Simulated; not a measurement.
# HfN/GaN/W: conductance against the thickness of the layer

Aim: the conductance of HfN/GaN/W junctions as the barrier thickens. The lower electrode is HfN rock salt(001), the upper one W bcc(001); the barrier is GaN zinc blende(001) (Ga and Ga faces). In the first transport cell, after relaxation, the nearest pair of electrode and barrier is Hf–Ga at 3.03 Å, at a slant, at the lower face and W–Ga at 2.83 Å, at a slant, at the upper one. All share a net of side 3.203 Å, which strains the lower electrode by +0.0 %, the upper one by +1.0 % and the barrier by -0.4 %, against typed lattice constants near PBE's. The first steps treat the bulk electrodes alone.

Method: PBE DFT, plane waves, PAW files, in the first sound run; inputs show where later runs differ.

## 1. Starting point

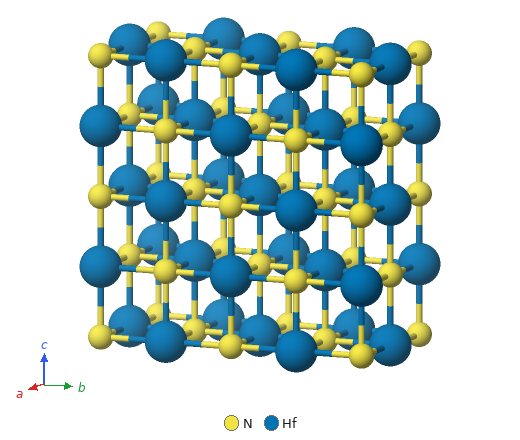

The starting structure, seen slightly off an axis (nitrogen yellow, hafnium blue). 1×2×2 cells are drawn. This picture shows the conventional cell, with its axes. Some periodic images of atoms are drawn too.

Coordinates:

```cif
data_structure
_symmetry_space_group_name_H-M 'Fm-3m'
_symmetry_Int_Tables_number 225
_cell_length_a 4.5299
_cell_length_b 4.5299
_cell_length_c 4.5299
_cell_angle_alpha 90.000
_cell_angle_beta 90.000
_cell_angle_gamma 90.000
_cell_volume 92.95
loop_
_atom_site_label
_atom_site_type_symbol
_atom_site_symmetry_multiplicity
_atom_site_Wyckoff_symbol
_atom_site_fract_x
_atom_site_fract_y
_atom_site_fract_z
_atom_site_occupancy
N1 N 4 a 0.00000 0.00000 0.00000 1
Hf1 Hf 4 b 0.00000 0.50000 0.00000 1
```

## 2. The strained electrode, 4 atoms, electrode HfN rock salt(001)

The electrode is held to the junction's net and relaxed along the normal; its spacing is used for the ideal lead layers.

Contents of input.yaml:

```yaml
crystal:
  lattice:
    - [3.203, 0.0, 0.0]
    - [0.0, 3.203, 0.0]
    - [0.0, 0.0, 4.5301917718]
  atoms:
    - { symbol: "N", position: [0.0, 0.0, 0.0] }
    - { symbol: Hf, position: [0.5, 0.5, 0.0] }
    - { symbol: "N", position: [0.5, 0.5, 0.5] }
    - { symbol: Hf, position: [0.0, 0.0, 0.5] }
kpoints:
  mp_grid: { grid: [10, 10, 7] }
scf:
  occupations: { method: fermi_dirac, width: 0.1 }
  max_iter: 150
hamiltonian:
  xc: pbe
relax:
  f_tol: 0.01
  max_steps: 40
  cell: { fix: [a, b, angles] }
```

Command:

```
dft run input.yaml --threads 8 --pin off --max-ram 24576MiB --backend cpu --events-out ev --progress --plain --runs-dir out
```

Numbers of over 12 decimals in the logs are rounded to 6 here.

What it wrote:

```text
Engine: dft, x86_64-unknown-linux-gnu
Pseudopotentials: kind: paw
Pseudopotential: N, paw, valence charge 5, recommended cutoff 420 eV (normal), N.paw
Pseudopotential: Hf, paw, valence charge 26, recommended cutoff 420 eV (normal), Hf.paw
Functional definition: PBE
  parameter kappa = 0.804
  parameter beta = 0.066725
  exchange = pbe_x(kappa = kappa, mu = beta*pi^2/3)
  correlation = pbe_c(beta = beta)
Crystal: 4 atoms, lattice volume = 46.476 Å³
Basis set: ecut = 420 eV, 919 PW (Γ), exchange–correlation on 48×48×64 points (8 copies of the dense FFT grid, shifted against one another)
Bands: 38, of which v1, the nominal top of the filled ones, is band 31 counted from 1 (30 counted from 0)
Symmetry: 32 space group operations
Space group: I4/mmm (ITA 139), of the structure as read, at distance tolerance 3.6e-5 Å
k-points: 84 of 700
Non-local potential: N, projectors of the file, l = 0: 2, l = 1: 2, l = 2: 1
Non-local potential: Hf, projectors of the file, l = 0: 3, l = 1: 2, l = 2: 2, l = 3: 3
PAW form: soft (Blöchl's): semilocal exchange-correlation on the pseudo side does not see the compensation charge
PAW one-centre angular grid: N, 110 points (default); XC on 64 Gauss nodes
PAW one-centre angular grid: Hf, 590 points (default); XC on 64 Gauss nodes
Initial density: superposition of atomic densities (neutral atoms: chi_scale 0, normalization atom), corrected by the library's trained network
Initial wavefunctions: pseudopotential atomic-orbital guess
Functional: x = pbe(κ = 0.804, μ = 0.219515), c = pbe(β = 0.066725)
SCF iter   1: F=—  HF=-32217.394817 eV  |F-HF|=—  |Δ(HF+E_count)|=         —  Δρ=5.41e-3  dr2=1.66e-2  ethr=1.77e-3  ⟨swp⟩=4.7  Hψ=9952  notcnv=0  defer=4
preconditioner: auto → Kerker (q_TF=auto, 2.863 Å⁻¹)  [metal: Δε(μ)=0.028 eV  Ē_g=18.276 eV  σ=0.100 eV  W_gap=0.07  n_scr=20 (ndim 8)  ℏωp=41.5 eV  f_vac=0.000  D(μ)=1.32/eV (n_scr^D=6)]
SCF iter   2: F=—  HF=-32217.390888 eV  |F-HF|=—  |Δ(HF+E_count)|=   3.93e-3  Δρ=1.33e-3  dr2=8.11e-4  ethr=2.67e-5  ⟨swp⟩=2.0  Hψ=5162  notcnv=0  defer=11
SCF iter   3: F=—  HF=-32217.390632 eV  |F-HF|=—  |Δ(HF+E_count)|=   2.57e-4  Δρ=7.30e-4  dr2=1.58e-4  ethr=1.31e-6  ⟨swp⟩=2.8  Hψ=5410  notcnv=0  defer=11
SCF iter   4: F=—  HF=-32217.390616 eV  |F-HF|=—  |Δ(HF+E_count)|=   1.63e-5  Δρ=2.92e-4  dr2=1.84e-5  ethr=2.55e-7  ⟨swp⟩=2.0  Hψ=5762  notcnv=0  defer=11
SCF iter   5: F=—  HF=-32217.390502 eV  |F-HF|=—  |Δ(HF+E_count)|=   1.14e-4  Δρ=6.65e-5  dr2=8.50e-7  ethr=2.97e-8  ⟨swp⟩=2.8  Hψ=6017  notcnv=0  defer=11
SCF iter   6: F=—  HF=-32217.390501 eV  |F-HF|=—  |Δ(HF+E_count)|=   3.48e-7  Δρ=1.34e-5  dr2=5.64e-8  ethr=1.61e-10  ⟨swp⟩=5.5  Hψ=13772  notcnv=0
SCF iter   7: F=-32217.390501 eV  HF=-32217.390501 eV  |F-HF|=5.04e-9  |Δ(HF+E_count)|=   1.21e-8  Δρ=3.29e-6  dr2=3.80e-9  ethr=9.09e-11  ⟨swp⟩=4.4  Hψ=11610  notcnv=0
SCF 1 converged in 7 iterations: F = -32217.390501 eV  dr2 = 3.80e-9
  greatest PAW one-centre occupation: 0.998 electrons in one spin orbital (limit 2), on the Hf atom at site 3 (counted from 0), in its partial waves of l = 0
relax step   1: F+E_penalty+E_count = -32217.39050119 eV  Δ(F+E_penalty+E_count) = +0.000e0 eV  max|allowed force component| = 1.276e-28 eV/Å  Δτ_max = 0.0000 Å  P = +3.262 GPa  Ω = 46.476 Å³  fix = [a, b, alpha, beta, gamma]  reactions: a +3.329, b +3.329 GPa  (7 SCF iters, dr2 threshold 1.00e-7 eV, accepted)
Crystal: 4 atoms, lattice volume = 46.757 Å³
Initial density: handed on by an earlier stage of this run
Initial wavefunctions: those handed on with the density
iter 1 solved again at ethr=1.26e-6 eV; its pass at ethr=3.10e-3 eV (dr2=7.82e-4 eV) is discarded
SCF iter   1: F=—  HF=-32217.392330 eV  |F-HF|=—  |Δ(HF+E_count)|=         —  Δρ=1.52e-3  dr2=8.32e-4  ethr=1.26e-6  ⟨swp⟩=2.1  Hψ=14388  notcnv=0
preconditioner: auto → Kerker (q_TF=auto, 2.860 Å⁻¹)  [metal: Δε(μ)=0.007 eV  Ē_g=18.277 eV  σ=0.100 eV  W_gap=0.02  n_scr=20 (ndim 8)  ℏωp=41.4 eV  f_vac=0.000  D(μ)=1.33/eV (n_scr^D=6)]
SCF iter   2: F=—  HF=-32217.392120 eV  |F-HF|=—  |Δ(HF+E_count)|=   2.10e-4  Δρ=7.80e-4  dr2=2.25e-4  ethr=1.26e-6  ⟨swp⟩=2.0  Hψ=4381  notcnv=0
SCF iter   3: F=—  HF=-32217.391955 eV  |F-HF|=—  |Δ(HF+E_count)|=   1.65e-4  Δρ=2.50e-4  dr2=3.09e-5  ethr=3.62e-7  ⟨swp⟩=2.5  Hψ=5492  notcnv=0
SCF iter   4: F=—  HF=-32217.391944 eV  |F-HF|=—  |Δ(HF+E_count)|=   1.07e-5  Δρ=1.09e-4  dr2=3.83e-6  ethr=4.99e-8  ⟨swp⟩=2.0  Hψ=5810  notcnv=0
SCF iter   5: F=—  HF=-32217.391940 eV  |F-HF|=—  |Δ(HF+E_count)|=   3.82e-6  Δρ=5.92e-5  dr2=6.21e-7  ethr=6.18e-9  ⟨swp⟩=2.0  Hψ=5807  notcnv=0
SCF iter   6: F=-32217.391941 eV  HF=-32217.391941 eV  |F-HF|=7.20e-9  |Δ(HF+E_count)|=   9.78e-8  Δρ=8.49e-6  dr2=2.03e-8  ethr=6.45e-10  ⟨swp⟩=4.5  Hψ=11700  notcnv=0
SCF 2 converged in 6 iterations: F = -32217.391941 eV  dr2 = 2.03e-8
relax step   2: F+E_penalty+E_count = -32217.39194057 eV  Δ(F+E_penalty+E_count) = -1.439e-3 eV  max|allowed force component| = 1.649e-28 eV/Å  Δτ_max = 0.0000 Å  P = +1.615 GPa  Ω = 46.757 Å³  energy of the carried Pulay correction = -8.562e-4 eV  fix = [a, b, alpha, beta, gamma]  reactions: a +2.654, b +2.654 GPa  (6 SCF iters, dr2 threshold 4.00e-7 eV, accepted)
Crystal: 4 atoms, lattice volume = 46.721 Å³
iter 1 solved again at ethr=1.94e-8 eV; its pass at ethr=3.10e-3 eV (dr2=1.20e-5 eV) is discarded
SCF iter   1: F=—  HF=-32217.392196 eV  |F-HF|=—  |Δ(HF+E_count)|=         —  Δρ=1.94e-4  dr2=1.31e-5  ethr=1.94e-8  ⟨swp⟩=2.2  Hψ=13886  notcnv=0
preconditioner: auto → Kerker (q_TF=auto, 2.860 Å⁻¹)  [metal: Δε(μ)=0.005 eV  Ē_g=18.276 eV  σ=0.100 eV  W_gap=0.01  n_scr=20 (ndim 8)  ℏωp=41.4 eV  f_vac=0.000  D(μ)=1.33/eV (n_scr^D=6)]
SCF iter   2: F=—  HF=-32217.392106 eV  |F-HF|=—  |Δ(HF+E_count)|=   9.01e-5  Δρ=9.84e-5  dr2=3.49e-6  ethr=1.94e-8  ⟨swp⟩=2.0  Hψ=4941  notcnv=0
SCF iter   3: F=—  HF=-32217.392105 eV  |F-HF|=—  |Δ(HF+E_count)|=   1.18e-6  Δρ=3.30e-5  dr2=5.22e-7  ethr=5.63e-9  ⟨swp⟩=2.9  Hψ=5884  notcnv=0
SCF iter   4: F=-32217.392105 eV  HF=-32217.392105 eV  |F-HF|=1.47e-7  |Δ(HF+E_count)|=   1.95e-7  Δρ=1.33e-5  dr2=5.60e-8  ethr=6.45e-10  ⟨swp⟩=4.8  Hψ=12279  notcnv=0
SCF 3 converged in 4 iterations: F = -32217.392105 eV  dr2 = 5.60e-8
relax step   3: F+E_penalty+E_count = -32217.39210460 eV  Δ(F+E_penalty+E_count) = -1.640e-4 eV  max|allowed force component| = 1.345e-28 eV/Å  Δτ_max = 0.0000 Å  P = +1.822 GPa  Ω = 46.721 Å³  energy of the carried Pulay correction = -7.463e-4 eV  fix = [a, b, alpha, beta, gamma]  reactions: a +2.741, b +2.741 GPa  (4 SCF iters, dr2 threshold 4.00e-7 eV, accepted)
Initial wavefunctions: pseudopotential atomic-orbital guess (no wavefunctions were taken with the density)
iter 1 solved again at ethr=6.11e-9 eV; its pass at ethr=3.10e-3 eV (dr2=3.79e-6 eV) is discarded
SCF iter   1: F=—  HF=-32217.392987 eV  |F-HF|=—  |Δ(HF+E_count)|=         —  Δρ=4.12e-5  dr2=1.60e-7  ethr=6.11e-9  ⟨swp⟩=4.1  Hψ=21031  notcnv=0
preconditioner: auto → Kerker (q_TF=auto, 2.860 Å⁻¹)  [metal: Δε(μ)=0.005 eV  Ē_g=18.277 eV  σ=0.100 eV  W_gap=0.01  n_scr=20 (ndim 8)  ℏωp=41.4 eV  f_vac=0.000  D(μ)=1.33/eV (n_scr^D=6)]
SCF iter   2: F=—  HF=-32217.392899 eV  |F-HF|=—  |Δ(HF+E_count)|=   8.80e-5  Δρ=2.05e-5  dr2=4.63e-8  ethr=2.59e-10  ⟨swp⟩=2.2  Hψ=5903  notcnv=0
SCF iter   3: F=—  HF=-32217.392899 eV  |F-HF|=—  |Δ(HF+E_count)|=   5.03e-8  Δρ=8.20e-6  dr2=9.79e-9  ethr=7.46e-11  ⟨swp⟩=2.1  Hψ=3774  notcnv=0
SCF iter   4: F=—  HF=-32217.392899 eV  |F-HF|=—  |Δ(HF+E_count)|=   7.80e-9  Δρ=1.47e-6  dr2=8.43e-10  ethr=1.58e-11  ⟨swp⟩=2.0  Hψ=5824  notcnv=0
SCF iter   5: F=—  HF=-32217.392899 eV  |F-HF|=—  |Δ(HF+E_count)|=  8.37e-11  Δρ=5.52e-7  dr2=1.35e-10  ethr=1.36e-12  ⟨swp⟩=2.3  Hψ=5690  notcnv=0
SCF iter   6: F=-32217.392899 eV  HF=-32217.392899 eV  |F-HF|=1.09e-11  |Δ(HF+E_count)|=  1.27e-10  Δρ=2.10e-7  dr2=1.89e-11  ethr=1.00e-12  ⟨swp⟩=5.4  Hψ=13677  notcnv=0
SCF 4 converged in 6 iterations: F = -32217.392899 eV  dr2 = 1.89e-11
relax step   4: F+E_penalty+E_count = -32217.39289947 eV  Δ(F+E_penalty+E_count) = -7.949e-4 eV  max|allowed force component| = 8.993e-29 eV/Å  Δτ_max = 0.0000 Å  P = +1.841 GPa  Ω = 46.721 Å³  fix = [a, b, alpha, beta, gamma]  reactions: a +2.754, b +2.754 GPa  stress off target by 1.34e-2 GPa on what of the cell is left free  SCF on the basis re-selected at this cell (its energy is not comparable with the rows above)  (6 SCF iters)
basis re-selected at this cell: Δ(F+E_penalty+E_count) = -7.949e-4 eV, ΔP = +0.019 GPa vs the last step (what re-selecting the basis moved, of the pressure what is left beyond the Pulay correction that the steps carried, after the strain that the cell walked since its last selection, with what the two solves' SCF thresholds leave and, on support functions, any second-order correction that the steps lacked; it is no m [...]
SCF converged after 6 iterations
Free energy (F): -32217.392899 eV
Harris-Foulkes:  -32217.392899 eV  (|F-HF|=1.09e-11)
Internal energy: -32217.350097 eV  (E = F + TS)
E sigma→0 (E₀):  -32217.371498 eV
Entropy (-TS):   -0.042802 eV (-10.701 meV/atom)
Fermi energy:    23.631477 eV
--- Per-component energies (eV) ---
  E_band       = 343.808175
  E_kinetic    = 1112.592966
  E_local      = -9513.751053  (includes V_loc(G=0)·N_el)
  E_nonlocal   = -2397.094885
  E_hartree    = 4510.905970
  E_xc         = -723.047551
  E_vxc        = -689.381056  (∫ρ·V_xc dr)
  E_paw        = -14109.131306  (= ΣΔE_a)
  E_vpaw       = 2809.630214  (= ΣTr[D̂ρ^β])
  E_aug_tail   = 0.000193  (compensation charges beyond the density's cutoff)
  E_ewald      = -11097.824431
  E_smearing   = -0.042802  (= −TS)
  E_closure    = -0.000000  (closes the sum)
  Σ components = -32217.392899   (vs F -32217.392899, Δ=0.00e0)
--- Forces (eV/Å), atoms counted from 1 ---
  atom   1  N     -0.00000000    -0.00000000     0.00000000
  atom   2  Hf    -0.00000000    -0.00000000     0.00000000
  atom   3  N     -0.00000000    -0.00000000     0.00000000
  atom   4  Hf    -0.00000000    -0.00000000     0.00000000
  max |Σ_I F_I| component: 2.21e-28 eV/Å
--- Stress (GPa, compression-positive) ---
        2.754304       0.000000       0.000000
       -0.000000       2.754304       0.000000
        0.000000       0.000000       0.013394
  P = ⅓ Tr σ = 1.8407 GPa (18.407 kbar)
--- Relaxed structure (3 steps of the walk, 3 accepted, 1 SCFs on fresh bases) ---
  F+E_penalty+E_count = -32217.39289947 eV   max|allowed force component| = 8.993e-29 eV/Å   (the final SCF, on the basis selected at the relaxed cell)
  cell:  # Å, volume = 46.7210 Å³
    - [3.203, 0, 0.0]
    - [0, 3.203, 0.0]
    - [0.0, 0.0, 4.554052]
  atoms:
    - { symbol: N, position: [0, 0, 0.0] }
    - { symbol: Hf, position: [0.500000, 0.500000, 0.0] }
    - { symbol: N, position: [0.500000, 0.500000, 0.5] }
    - { symbol: Hf, position: [0, 0, 0.5] }
```

Elapsed: 2.2 s, on 8 threads of Intel Xeon 6975P-C (Granite Rapids), shared host; peak memory 0.56 GiB.

Step by step:

```tsv
step	energy less that of the first step (eV)	largest force component (eV/Å)	pressure (GPa)	volume (Å³)
1	0.0000	0.0000	3.26	46.48
2	-0.0014	0.0000	1.62	46.76
3	-0.0016	0.0000	1.82	46.72
4*	-0.0024	0.0000	1.84	46.72
```

Relaxation steps marked * repeat the geometry before them on a plane-wave basis chosen anew for their cell, so energy and pressure can jump there.

The run keeps the 32 symmetry operations that it works with, so distortions that break them were not tested.

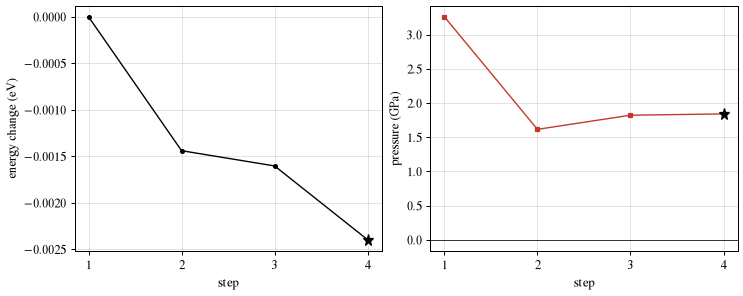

Energy and pressure along the relaxation. Stars mark steps on a basis chosen anew.

```tsv
cell as run	before	after	change
a (Å)	3.203	3.203	+0.0 %
b (Å)	3.203	3.203	+0.0 %
c (Å)	4.530	4.554	+0.5 %
volume (Å³/atom)	11.62	11.68	+0.5 %
```

The relaxed structure:

```xyz
4
Lattice="3.2030 0.0000 0.0000 0.0000 3.2030 0.0000 0.0000 0.0000 4.5541" Properties=species:S:1:pos:R:3 pbc="T T T"
N     0.0000    0.0000    0.0000
Hf    1.6015    1.6015    0.0000
N     1.6015    1.6015    2.2770
Hf    0.0000    0.0000    2.2770
```

Numbers from this step:

| Property | Result |
| --- | --- |
| free energy | -32217.3929 eV |
| Fermi energy | 23.63 eV |
| pressure | 1.841 GPa |

The cell grew by 0.5 % in volume.

(Part 1 of 7 ends here.)

[Logs are printed without paths, hosts, clocks, repeated set-up lines and the standing remarks that a program may print on its own settings, such as how far it seeks lower states.]

[Hosts, paths, dates, database ids (printed as entryN), source tags and the programs' standing remarks are cut or masked in the printed files.]
